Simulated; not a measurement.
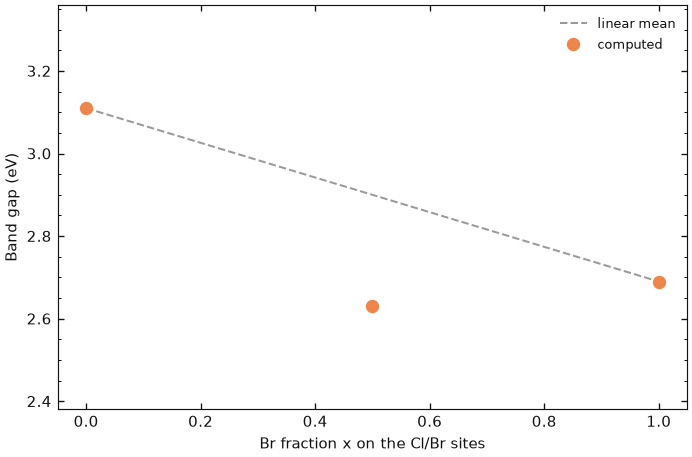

Band gap against composition for ordered alloys between AgCl (x = 0) and AgBr (x = 1) on the rocksalt lattice, each cell relaxed with r2SCAN. Gaps are the smallest over the k points computed, and direct or indirect in the zone of each ordered cell. PBE0, built-in PAW set, no spin polarisation, no spin-orbit coupling.

### How large is the bowing?

With b = (linear mean − gap)/[x(1 − x)], the cells give 1.1 eV for Ag₂BrCl ([001] layers).

```csv
cell,x,atoms,space group,volume (Å³/atom),gap (eV),kind
AgCl,0.00,2,Fm-3m,21.33,3.11,indirect
Ag₂BrCl,0.50,4,P4/mmm ([001] layers),22.81,2.63,indirect
AgBr,1.00,2,Fm-3m,24.21,2.69,indirect
```

The end compounds differ by 4.3 % in lattice parameter (cube root of the volume). Small ordered cells aren't random alloys; their gaps depend on the ordering. The k mesh is thin for exact exchange. The PAW data sets were made with another functional. Ag₂BrCl and AgBr: spin-orbit coupling is left out, which matters for Br. Ag₂BrCl: the cell was built by a generator and needn't be a form met in nature.

Timing: 3 timed runs behind this (PBE0 single point; inputs of 2 to 4 atoms) needed 49 to 75 s of wall time each, on 2 threads of AMD EPYC 7R43 (Zen 3) or Arm Neoverse V1 (where recorded). Some hosts were shared, and the program was a development build.
